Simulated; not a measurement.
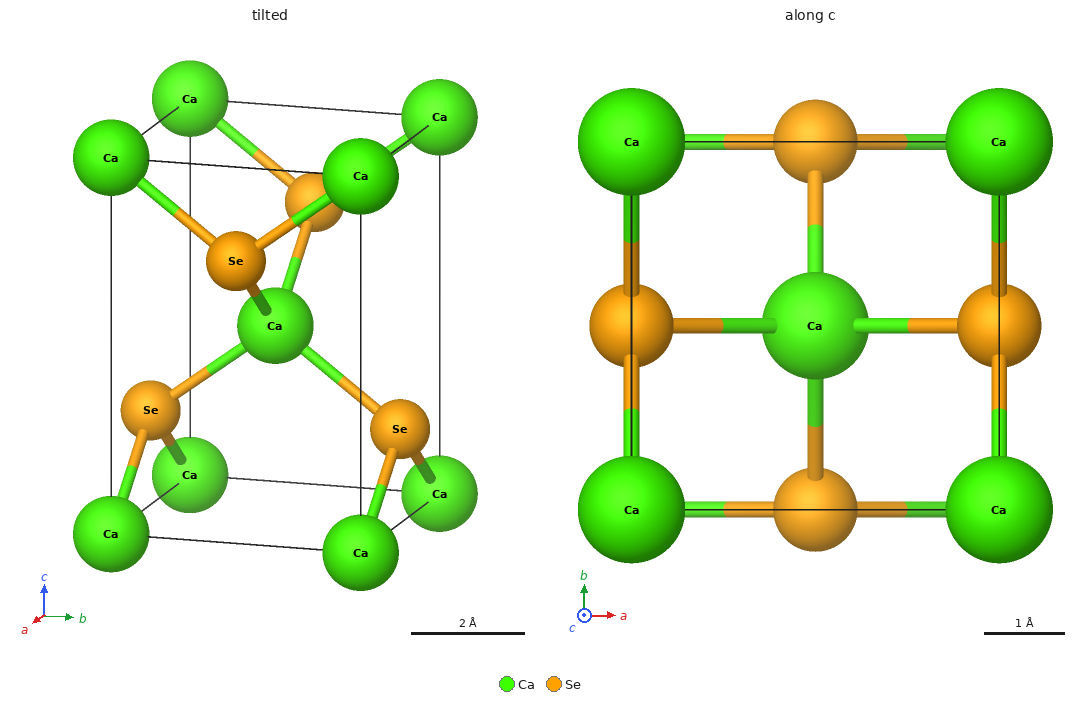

Ball-and-stick representation of a periodic structure, projected slightly off an axis and along the c axis. Lines trace the edges of the conventional unit cell.

CaSe, space group I-4m2 (No. 119), a = 4.638 Å, b = 4.638 Å, c = 6.868 Å, α = 90.00°, β = 90.00°, γ = 90.00°. Provenance: a structure type filled with these elements by a generator (whether the compound takes this form wasn't checked). The cell was then strained or its atoms displaced on purpose. The program was used for an electronic-structure calculation on it.

This one geometry was computed with an electronic-structure code (DFT, plane waves, PAW) at three levels of theory: PBE, r2SCAN and HSE06. It was relaxed with r2SCAN and then strained.

### How does the band gap change with the level of theory?

PBE: a gap of 2.99 eV, indirect; r2SCAN: a gap of 3.48 eV, indirect; HSE06: a gap of 3.86 eV, indirect.

### Collect the results in a table.

| level | cutoff (eV) | k-mesh of the run's cell | gap (eV) | pressure (GPa) |
| --- | --- | --- | --- | --- |
| PBE | 420 | 6×6×6 | 2.99 | -1.0 |
| r2SCAN | 500 | 6×6×6 | 3.48 | -1.5 |
| HSE06 | 420 | 4×4×4 | 3.86 | -1.2 |

Gaps are taken on the k-mesh, the band path or extra points of each run.

Wall-clock times with 2 atoms in the input: PBE single point, 2.3 s; r2SCAN single point, 6 s; HSE06 single point, 34 s. They ran on 4 threads (processor not recorded). The times give a sense of scale, and aren't a controlled comparison. The program was a development build.
